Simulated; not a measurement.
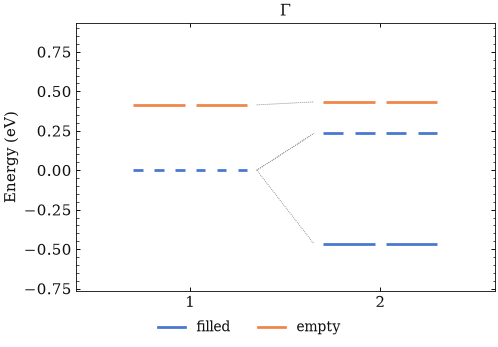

Levels at Γ, each bar one state with spin counted. Zero is the valence top without spin-orbit coupling, and the two sets are aligned on the mean of the six top valence states at Γ.

System: zincblende GaSb, space group F-43m (No. 216), 2 atoms in the primitive cell, relaxed with r2SCAN; cubic a = 6.132 Å. Run without spin-orbit coupling: r2SCAN, built-in PAW set, 8×8×8 k mesh, 500 eV cutoff, Fermi-Dirac smearing of 0.02 eV. Run with it: r2SCAN, built-in PAW set, 8×8×8 k mesh, 500 eV cutoff, Fermi-Dirac smearing of 0.02 eV. Neither carries moments.

> Which column includes spin-orbit coupling?

Column 2: it splits levels that are degenerate in column 1.

> How does spin-orbit coupling split the valence top at Γ?

The threefold valence top at Γ (six states with spin) splits into a fourfold level on top and a twofold one 0.70 eV below it, the split-off level.

> What happens to the direct gaps?

The vertical gap goes from 0.41 to 0.20 eV at Γ. A third of the splitting is 0.23 eV, which accounts for the change at Γ: the fourfold level rises by about that much.

> And the smallest gap over all k points computed?

It narrows from 0.41 eV (valence top at Γ, conduction bottom at Γ) to 0.20 eV.

The PAW data sets were made with another functional. LDA, GGA and most meta-GGA functionals understate gaps.

Run times: of two timed runs behind this (inputs of 2 atoms), the shorter needed 3.2 s of wall time and the longer 6.1 s, on 2 to 4 threads of AMD EPYC 7R13 (Zen 3) or Arm Neoverse V1, plus one NVIDIA H100 GPU for one of the runs. Among them: r2SCAN single point, 3.2 s on 4 threads. The hosts were shared with other jobs. The program was a development build.
